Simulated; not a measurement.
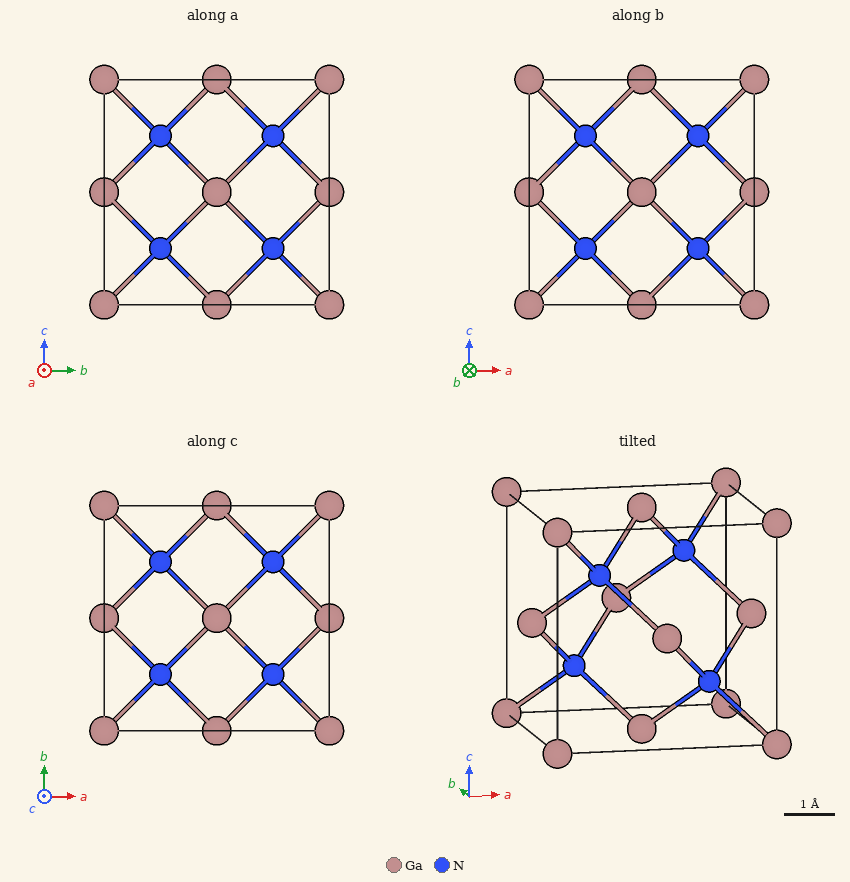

The figure gives a ball-and-stick picture of the atoms, viewed along the a axis, along the b axis, along the c axis and slightly off an axis. The parallelepiped is the conventional unit cell.

Lattice parameters: a = 4.543 Å, b = 4.543 Å, c = 4.543 Å, α = 90.00°, β = 90.00°, γ = 90.00°. Put a along x and b in the xy plane.

Question: Record the structure as a POSCAR file.

Answer:
```
Ga N
1.0
     4.543    0.000    0.000
     0.000    4.543    0.000
     0.000    0.000    4.543
Ga N
4 4
Direct
  0.0000 0.0000 0.0000
  0.0000 0.5000 0.5000
  0.5000 0.0000 0.5000
  0.5000 0.5000 0.0000
  0.2500 0.2500 0.7500
  0.2500 0.7500 0.2500
  0.7500 0.2500 0.2500
  0.7500 0.7500 0.7500
```

It derives from a structure type filled with these elements by a generator (whether the compound takes this form wasn't checked). The cell was then strained or its atoms displaced on purpose. It was run through an electronic-structure code as a DFT input.

At this level of theory the cell isn't at rest (stretched, at -6 GPa), so its distances can differ from those at equilibrium, the more so the softer the solid.

The r2SCAN single point behind this (2 atoms in its input) needed 7.3 s of wall time on 2 threads (processor not recorded). Command: `dft run input.yaml --threads 2 --pin off --max-ram 2211MiB --backend cpu --events-out ev --progress --plain --runs-dir out`. The program was a development build.
